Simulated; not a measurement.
## Geometry relaxation of Ga32Sb32 (part 2 of 2)

The same run, continued: Ga32Sb32 (F-43m, 64 atoms in the cell); DFT, PBEsol, PAW, plane waves; cutoff 420 eV, 1×1×1 k-mesh, Fermi–Dirac smearing of 0.01 eV. The structure was built on a prototype by a generator.

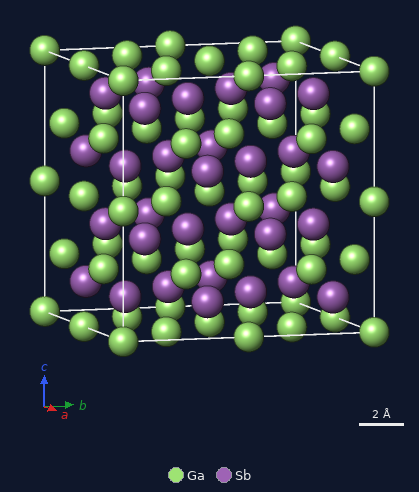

Fig. 1: The starting structure (spheres-only view of the cell of the calculation, seen slightly off an axis).

## Output, continued
```
--- Forces (eV/Å), atoms counted from 1 ---
  atom   1  Ga    -0.00000000     0.00000000    -0.00000000
  atom   2  Ga    -0.00000000    -0.00000000    -0.00000000
  atom   3  Ga    -0.00000000     0.00000000    -0.00000000
  atom   4  Ga    -0.00000000     0.00000000    -0.00000000
  atom   5  Ga    -0.00000000     0.00000000    -0.00000000
  atom   6  Ga    -0.00000000    -0.00000000    -0.00000000
  atom   7  Ga    -0.00000000     0.00000000    -0.00000000
  atom   8  Ga    -0.00000000     0.00000000    -0.00000000
  atom   9  Ga    -0.00000000     0.00000000     0.00000000
  atom  10  Ga    -0.00000000     0.00000000    -0.00000000
  atom  11  Ga    -0.00000000     0.00000000    -0.00000000
  atom  12  Ga    -0.00000000     0.00000000    -0.00000000
  atom  13  Ga    -0.00000000     0.00000000    -0.00000000
  atom  14  Ga    -0.00000000     0.00000000    -0.00000000
  atom  15  Ga    -0.00000000     0.00000000     0.00000000
  atom  16  Ga    -0.00000000    -0.00000000    -0.00000000
  atom  17  Ga    -0.00000000     0.00000000    -0.00000000
  atom  18  Ga    -0.00000000     0.00000000    -0.00000000
  atom  19  Ga    -0.00000000     0.00000000    -0.00000000
  atom  20  Ga    -0.00000000     0.00000000    -0.00000000
  atom  21  Ga    -0.00000000    -0.00000000    -0.00000000
  atom  22  Ga    -0.00000000     0.00000000    -0.00000000
  atom  23  Ga    -0.00000000     0.00000000    -0.00000000
  atom  24  Ga    -0.00000000     0.00000000    -0.00000000
  atom  25  Ga    -0.00000000    -0.00000000    -0.00000000
  atom  26  Ga    -0.00000000     0.00000000    -0.00000000
  atom  27  Ga    -0.00000000    -0.00000000    -0.00000000
  atom  28  Ga    -0.00000000     0.00000000    -0.00000000
  atom  29  Ga    -0.00000000    -0.00000000    -0.00000000
  atom  30  Ga    -0.00000000    -0.00000000    -0.00000000
  atom  31  Ga    -0.00000000    -0.00000000    -0.00000000
  atom  32  Ga    -0.00000000     0.00000000    -0.00000000
  atom  33  Sb    -0.00000000     0.00000000    -0.00000000
  atom  34  Sb     0.00000000    -0.00000000     0.00000000
  atom  35  Sb     0.00000000     0.00000000    -0.00000000
  atom  36  Sb     0.00000000     0.00000000    -0.00000000
  atom  37  Sb    -0.00000000     0.00000000    -0.00000000
  atom  38  Sb     0.00000000     0.00000000     0.00000000
  atom  39  Sb     0.00000000     0.00000000    -0.00000000
  atom  40  Sb     0.00000000     0.00000000    -0.00000000
  atom  41  Sb     0.00000000    -0.00000000    -0.00000000
  atom  42  Sb     0.00000000    -0.00000000    -0.00000000
  atom  43  Sb     0.00000000     0.00000000    -0.00000000
  atom  44  Sb     0.00000000    -0.00000000    -0.00000000
  atom  45  Sb    -0.00000000    -0.00000000    -0.00000000
  atom  46  Sb     0.00000000     0.00000000    -0.00000000
  atom  47  Sb     0.00000000    -0.00000000    -0.00000000
  atom  48  Sb     0.00000000    -0.00000000    -0.00000000
  atom  49  Sb    -0.00000000    -0.00000000    -0.00000000
  atom  50  Sb     0.00000000     0.00000000     0.00000000
  atom  51  Sb     0.00000000     0.00000000     0.00000000
  atom  52  Sb     0.00000000    -0.00000000    -0.00000000
  atom  53  Sb     0.00000000    -0.00000000    -0.00000000
  atom  54  Sb     0.00000000     0.00000000     0.00000000
  atom  55  Sb     0.00000000    -0.00000000    -0.00000000
  atom  56  Sb     0.00000000    -0.00000000    -0.00000000
  atom  57  Sb     0.00000000     0.00000000     0.00000000
  atom  58  Sb     0.00000000    -0.00000000    -0.00000000
  atom  59  Sb     0.00000000     0.00000000     0.00000000
  atom  60  Sb     0.00000000     0.00000000    -0.00000000
  atom  61  Sb     0.00000000     0.00000000     0.00000000
  atom  62  Sb     0.00000000     0.00000000     0.00000000
  atom  63  Sb    -0.00000000     0.00000000     0.00000000
  atom  64  Sb     0.00000000     0.00000000     0.00000000
  max |Σ_I F_I| component: 6.18e-25 eV/Å
--- Stress (GPa, compression-positive) ---
        0.000081      -0.000000       0.000000
       -0.000000       0.000081      -0.000000
        0.000000      -0.000000       0.000081
  P = ⅓ Tr σ = 0.0001 GPa (0.001 kbar)
--- Band table (eV) ---
  k-point 0: bands = ["-21.0682", "-21.0682", "-21.0682", "-21.0682", "-21.0682", "-21.0682", "-21.0682", "-21.0682", "-21.0682", "-21.0682", ... 328 levels left out ..., "-1.9789", "-1.9789", "-1.9789", "-1.9789", "-1.9789", "-1.9789", "-1.9789", "-1.9789", "-1.9789", "-1.9789", "-1.9789", "-1.9789", "-1.9789", "-1.9789", "1.4091", "1.4091", "1.4091", "1.4091", "1.4091", "1.4091", "1.4091", "1.4091", "1.4091", "1.4091", "1.4091", "1.4091", "1.4091", "1.4091", "1.4091",
      "1.4091", "1.4091", "1.4091", "1.4091", "1.4091", "1.4091", "1.4091", "1.4091", "1.4091", "3.5400", "3.5400", "3.5400", "3.5400", "3.5400", "3.5400", "3.5400", "3.5400", "4.4760", "4.4760", "4.4760", "4.4760", "4.4760", "4.4760", "4.4760", "4.4760", "4.4760", "4.4760", "4.4760", "4.4760", "4.4760", "4.4760", "4.4760", "4.4760", "4.4760", "4.4760", "4.4760", "4.4760", "4.4760", "4.4760", "4.4760",
      "4.4760", "5.5915", "5.5915", "5.5915", "5.5915", "5.5915", "5.5915", "5.5915", "5.5915", "5.5915", "5.5915", "5.5915", "5.5915", "5.5915", "5.5915", "5.5915", "5.5915", "5.5915", "5.5915", "5.5915", "5.5915", "5.5915", "5.5915", "5.5915", "5.5915", "6.8864", "6.8864", "6.8864", "6.8864", "6.8864", "6.8864", "6.8864", "6.8864", "6.8864", "6.8864", "6.8864", "6.8864", "6.8864", "6.8864", "6.8864",
      "6.8864", "8.3348", "8.3348", "8.3348", "8.3348", "8.3348", "8.3348", "8.3348", "8.3348", "9.1192", "9.1192", "9.1192", "9.1192", "9.1192", "9.1192", "9.1192", "9.1192", "9.1192", "9.1192", "9.1192", "9.1192", "9.1192", "9.1192", "9.1192", "9.1192", "9.1192", "9.1192", "9.1192", "9.1192", "9.1192", "9.1192", "9.1192", "9.1192", "11.2008", "11.2008", "11.2008", "11.2008", "11.2008", "11.2008", "11.2008",
      "11.2008", "11.2008", "11.2008", "11.2008", "11.2008", "11.2008", "11.2008", "11.2008", "11.2008", "11.4778", "11.4778", "11.4778", "11.4778", "11.4778", "11.4778", "11.4778", "11.4778", "11.4778", "11.4778", "11.4778", "11.4778", "11.4778", "11.4778", "11.4778", "11.4778", "11.4778", "11.4778", "11.4778", "11.4778", "11.4778", "11.4778", "11.4778", "11.4778", "12.7047", "12.7047", "12.7047", "12.7047", "12.7047", "12.7047", "12.7047",
      "12.7047", "12.7047", "12.7047", "12.7047", "12.7047", "12.7047", "12.7047", "12.7047", "12.7047", "12.7047", "12.7047"]
--- Relaxed structure (3 steps of the walk, 3 accepted, 1 SCFs on fresh bases) ---
  F+E_penalty+E_count = -324843.32158318 eV   max|allowed force component| = 1.004e-25 eV/Å   (the final SCF, on the basis selected at the relaxed cell)
  cell:  # Å, volume = 1833.4790 Å³
    - [12.239358212659472, -4.000399680564671e-98, 7.578883859927466e-98]
    - [-4.000399680564671e-98, 12.239358212659472, -4.4255895216217925e-98]
    - [7.578883859927466e-98, -4.4255895216217925e-98, 12.239358212659472]
  atoms:
    - { symbol: Ga, position: [-5.177139566726964e-35, 6.320623527312182e-36, -6.362444673406924e-36] }
    - { symbol: Ga, position: [-5.538116625160979e-35, 4.5699937504488363e-35, 0.49999999999999994] }
    - { symbol: Ga, position: [-2.7159324750481517e-35, 0.49999999999999994, -5.70612268930147e-36] }
    - { symbol: Ga, position: [-6.662067865071648e-35, 0.49999999999999994, 0.49999999999999994] }
    - { symbol: Ga, position: [0.49999999999999994, -2.649547154661578e-35, -2.2604330144965555e-36] }
    - { symbol: Ga, position: [0.49999999999999994, -2.9499231047625103e-36, 0.49999999999999994] }
    - { symbol: Ga, position: [0.49999999999999994, 0.49999999999999994, -8.99798734370685e-36] }
    - { symbol: Ga, position: [0.49999999999999994, 0.49999999999999994, 0.49999999999999994] }
    - { symbol: Ga, position: [0.24999999999999997, 0.24999999999999997, -2.6298222491800214e-35] }
    - { symbol: Ga, position: [0.24999999999999997, 0.24999999999999997, 0.49999999999999994] }
    - { symbol: Ga, position: [0.24999999999999997, 0.75, -6.936726336607945e-36] }
    - { symbol: Ga, position: [0.24999999999999997, 0.75, 0.49999999999999994] }
    - { symbol: Ga, position: [0.75, 0.24999999999999997, -1.3579902155996677e-36] }
    - { symbol: Ga, position: [0.75, 0.24999999999999997, 0.49999999999999994] }
    - { symbol: Ga, position: [0.75, 0.75, 1.1440286904162125e-35] }
    - { symbol: Ga, position: [0.75, 0.75, 0.49999999999999994] }
    - { symbol: Ga, position: [0.24999999999999997, -2.026041368049978e-35, 0.24999999999999997] }
    - { symbol: Ga, position: [0.24999999999999997, -1.0743746084565695e-35, 0.75] }
    - { symbol: Ga, position: [0.24999999999999997, 0.49999999999999994, 0.24999999999999997] }
    - { symbol: Ga, position: [0.24999999999999997, 0.49999999999999994, 0.75] }
    - { symbol: Ga, position: [0.75, 4.137264239547286e-37, 0.24999999999999997] }
    - { symbol: Ga, position: [0.75, 2.7979246344388893e-35, 0.75] }
    - { symbol: Ga, position: [0.75, 0.49999999999999994, 0.24999999999999997] }
    - { symbol: Ga, position: [0.75, 0.49999999999999994, 0.75] }
    - { symbol: Ga, position: [-9.508864137861692e-35, 0.24999999999999997, 0.24999999999999997] }
    - { symbol: Ga, position: [-5.767829291174884e-35, 0.24999999999999997, 0.75] }
    - { symbol: Ga, position: [-8.672053714514849e-35, 0.75, 0.24999999999999997] }
    - { symbol: Ga, position: [-1.8463059120925807e-35, 0.75, 0.75] }
    - { symbol: Ga, position: [0.49999999999999994, 0.24999999999999997, 0.24999999999999997] }
    - { symbol: Ga, position: [0.49999999999999994, 0.24999999999999997, 0.75] }
    - { symbol: Ga, position: [0.49999999999999994, 0.75, 0.24999999999999997] }
    - { symbol: Ga, position: [0.49999999999999994, 0.75, 0.75] }
    - { symbol: Sb, position: [0.12499999999999999, 0.12499999999999999, 0.12499999999999999] }
    - { symbol: Sb, position: [0.12499999999999999, 0.12499999999999999, 0.625] }
    - { symbol: Sb, position: [0.12499999999999999, 0.625, 0.12499999999999999] }
    - { symbol: Sb, position: [0.12499999999999999, 0.625, 0.625] }
    - { symbol: Sb, position: [0.625, 0.12499999999999999, 0.12499999999999999] }
    - { symbol: Sb, position: [0.625, 0.12499999999999999, 0.625] }
    - { symbol: Sb, position: [0.625, 0.625, 0.12499999999999999] }
    - { symbol: Sb, position: [0.625, 0.625, 0.625] }
    - { symbol: Sb, position: [0.375, 0.375, 0.12499999999999999] }
    - { symbol: Sb, position: [0.375, 0.375, 0.625] }
    - { symbol: Sb, position: [0.375, 0.875, 0.12499999999999999] }
    - { symbol: Sb, position: [0.375, 0.875, 0.625] }
    - { symbol: Sb, position: [0.875, 0.375, 0.12499999999999999] }
    - { symbol: Sb, position: [0.875, 0.375, 0.625] }
    - { symbol: Sb, position: [0.875, 0.875, 0.12499999999999999] }
    - { symbol: Sb, position: [0.875, 0.875, 0.625] }
    - { symbol: Sb, position: [0.375, 0.12499999999999999, 0.375] }
    - { symbol: Sb, position: [0.375, 0.12499999999999999, 0.875] }
    - { symbol: Sb, position: [0.375, 0.625, 0.375] }
    - { symbol: Sb, position: [0.375, 0.625, 0.875] }
    - { symbol: Sb, position: [0.875, 0.12499999999999999, 0.375] }
    - { symbol: Sb, position: [0.875, 0.12499999999999999, 0.875] }
    - { symbol: Sb, position: [0.875, 0.625, 0.375] }
    - { symbol: Sb, position: [0.875, 0.625, 0.875] }
    - { symbol: Sb, position: [0.12499999999999999, 0.375, 0.375] }
    - { symbol: Sb, position: [0.12499999999999999, 0.375, 0.875] }
    - { symbol: Sb, position: [0.12499999999999999, 0.875, 0.375] }
    - { symbol: Sb, position: [0.12499999999999999, 0.875, 0.875] }
    - { symbol: Sb, position: [0.625, 0.375, 0.375] }
    - { symbol: Sb, position: [0.625, 0.375, 0.875] }
    - { symbol: Sb, position: [0.625, 0.875, 0.375] }
    - { symbol: Sb, position: [0.625, 0.875, 0.875] }
--- Löwdin populations: 64 sites ---
  site symbol       q [e]
     0     Ga     13.2847
     1     Ga     13.2847
     2     Ga     13.2847
     3     Ga     13.2847
     4     Ga     13.2847
     5     Ga     13.2847
     6     Ga     13.2847
     7     Ga     13.2847
     8     Ga     13.2847
     9     Ga     13.2847
    10     Ga     13.2847
    11     Ga     13.2847
    12     Ga     13.2847
    13     Ga     13.2847
    14     Ga     13.2847
    15     Ga     13.2847
    16     Ga     13.2847
    17     Ga     13.2847
    18     Ga     13.2847
    19     Ga     13.2847
    20     Ga     13.2847
    21     Ga     13.2847
    22     Ga     13.2847
    23     Ga     13.2847
    24     Ga     13.2847
    25     Ga     13.2847
    26     Ga     13.2847
    27     Ga     13.2847
    28     Ga     13.2847
    29     Ga     13.2847
    30     Ga     13.2847
    31     Ga     13.2847
    32     Sb     14.6768
    33     Sb     14.6768
    34     Sb     14.6768
    35     Sb     14.6768
    36     Sb     14.6768
    37     Sb     14.6768
    38     Sb     14.6768
    39     Sb     14.6768
    40     Sb     14.6768
    41     Sb     14.6768
    42     Sb     14.6768
    43     Sb     14.6768
    44     Sb     14.6768
    45     Sb     14.6768
    46     Sb     14.6768
    47     Sb     14.6768
    48     Sb     14.6768
    49     Sb     14.6768
    50     Sb     14.6768
    51     Sb     14.6768
    52     Sb     14.6768
    53     Sb     14.6768
    54     Sb     14.6768
    55     Sb     14.6768
    56     Sb     14.6768
    57     Sb     14.6768
    58     Sb     14.6768
    59     Sb     14.6768
    60     Sb     14.6768
    61     Sb     14.6768
    62     Sb     14.6768
    63     Sb     14.6768
  spilling = 0.001374 (of n_electrons = 896.000000)
```

## Results in brief

- outcome: converged
- space group (tolerance 0.01 Å): F-43m (216)
- electrons treated: 896
- free energy: −324843.3216 eV
- Fermi energy: 7.614 eV
- pressure: 0.00 GPa
- largest force (length of the vector) at the end: under 0.001 eV/Å
- final cell: a = 12.239 Å, b = 12.239 Å, c = 12.239 Å, α = 90.00°, β = 90.00°, γ = 90.00°
- hardware: 8 CPU threads, shared host
- wall time: 7.1 s (CPU time 11 s)
- peak memory: 2.4 GiB

The k-point mesh may be coarse for a cell of this size, so the results may not be converged.
